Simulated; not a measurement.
RbClO$_{4}$

```
Rb Cl O
1.0
     5.77386    0.00000    0.00000
     0.00000    5.77386    0.00000
     0.00000    0.00000    7.45641
Rb Cl O
2 2 8
Direct
  0.00000 0.00000 0.50000
  0.50000 0.50000 0.00000
  0.00000 0.00000 0.00000
  0.50000 0.50000 0.50000
  0.35399 0.35399 0.38537
  0.85399 0.85399 0.88537
  0.85399 0.14601 0.11463
  0.35399 0.64601 0.61463
  0.14601 0.14601 0.88537
  0.64601 0.64601 0.38537
  0.14601 0.85399 0.11463
  0.64601 0.35399 0.61463
```

Space group I-42m; a generated structure, not necessarily the stable one.

Theory: DFT PBE, scalar-relativistic, plane waves, PAW.

The density is the valence pseudo-density of a PAW calculation; it isn't the true density close to the nuclei.

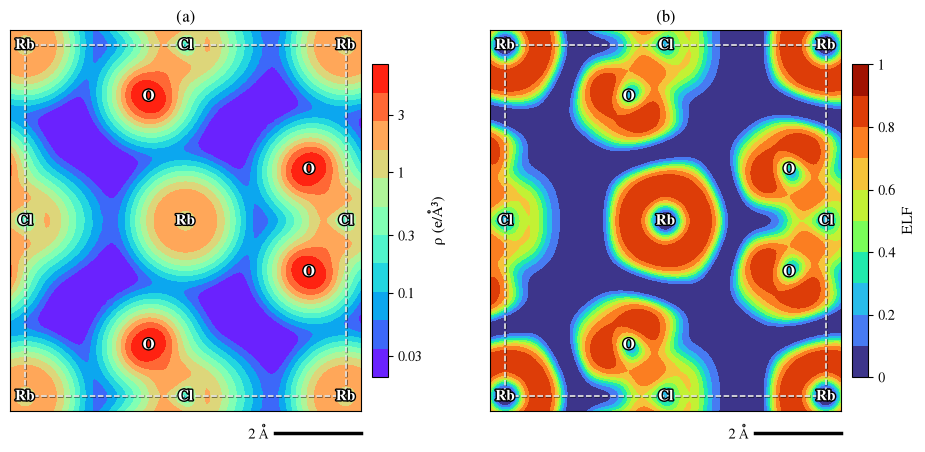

Figure 1. (a) valence charge density (pseudo); (b) electron localisation function on the (11̄0) plane of the conventional cell.

Question: What do the fields say about this system?

Answer: Atoms in the plane: Rb, Cl and O. Cl–O (1.47 Å): ρ is about 2.5 e/Å³ halfway; the ELF peaks at about 0.80 between the atoms (localised, covalent bonding). Rb–O (3.01 Å): the density is about 0.08 e/Å³ at the midpoint; the ELF is about 0.05 at the midpoint: a closed-shell, largely ionic contact. Rb–O (3.11 Å): the density is about 0.07 e/Å³ at the midpoint; the ELF is about 0.05 at the midpoint; a closed-shell, largely ionic contact. Between the atoms the lowest density in this plane is 0.007 e/Å³. The features right at Rb lie inside the PAW spheres, where the map follows smoothed inner orbitals and isn't to be read closely.

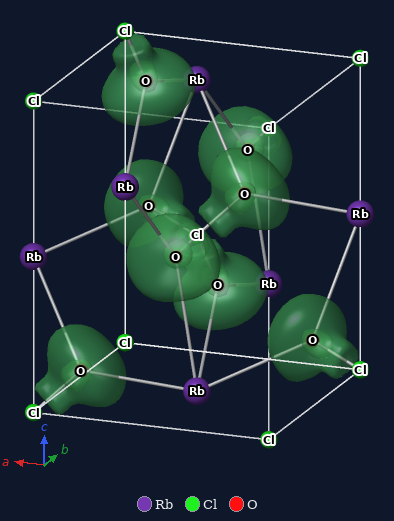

Figure 2. Isosurface of the ELF at 0.65 (green), seen at an oblique angle. Core shells and regions of very low density are left out. Sticks mark near contacts.

Question: Identify the bonds, lone pairs and shells in this picture.

Answer: At this value the surface marks out eight regions on O in which the atom's valence shell and bonds are merged, counted in one cell of 12 atoms. Regions shared between cells count once.

Question: Metal or insulator at this level of theory?

Answer: It is gapped, with a Kohn–Sham gap of 5.4 eV at the computed k-points (the band edges may lie off the mesh, which would make the gap smaller).

Question: Which way does charge flow, and how much by Bader's partition?

Answer: Electrons move from Rb and Cl towards O. Bader charges: Rb +0.92, Cl +2.80 and O −0.93 e.

Run time: the PBE single point behind this (6 atoms in its input) took 86 s on one thread of Intel Xeon 6975P-C (Granite Rapids), with a peak memory of 0.62 GiB. The command was `dft run input.yaml --threads 1 --pin off --max-ram 2560MiB --backend cpu --events-out ev --progress --plain --runs-dir out`. The host was shared, and the program was a development build.
